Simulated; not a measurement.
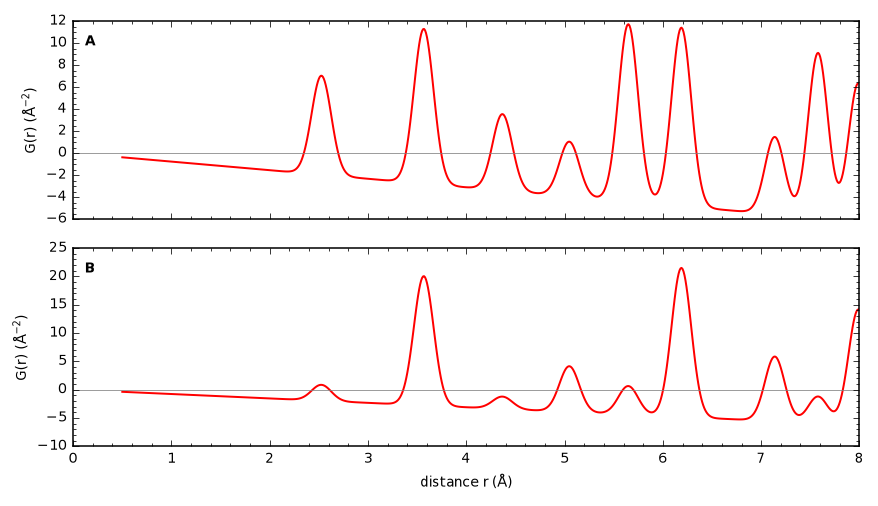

Two calculated pair distribution functions of the same structure of PaO, one with X-ray weights (atomic numbers) and one with neutron weights (tabulated coherent scattering lengths, natural isotope mix where the element has one), both with peak width σ = 0.10 Å. It is based on the input geometry of an electronic-structure calculation (not necessarily at equilibrium).

```
Pa O
1.0
     5.05051    0.00000    0.00000
     0.00000    5.05051    0.00000
     0.00000    0.00000    5.05051
Pa O
4 4
Direct
  0.50000 0.00000 0.00000
  0.50000 0.50000 0.50000
  0.00000 0.00000 0.50000
  0.00000 0.50000 0.00000
  0.00000 0.00000 0.00000
  0.00000 0.50000 0.50000
  0.50000 0.00000 0.50000
  0.50000 0.50000 0.00000
```

Tell the X-ray curve from the neutron curve.

Curve A is the neutron PDF and B the X-ray PDF. The weight that changes most is that of Pa–Pa (first at 3.57 Å): 0.84 for X-rays, 0.37 for neutrons.

Give the weight with which each partial g(r) enters the total (Faber–Ziman weights, summing to 1).

```csv
pair,X-ray,neutron
Pa–Pa,0.84,0.37
Pa–O,0.15,0.48
O–O,0.01,0.15
```

Scattering lengths used: Pa 9.10 fm, O 5.80 fm.

Timing: a run of the PBE+U single point behind this (2 atoms in its input) took 3.2 s of wall time on 4 threads (processor not recorded). The program was a development build.
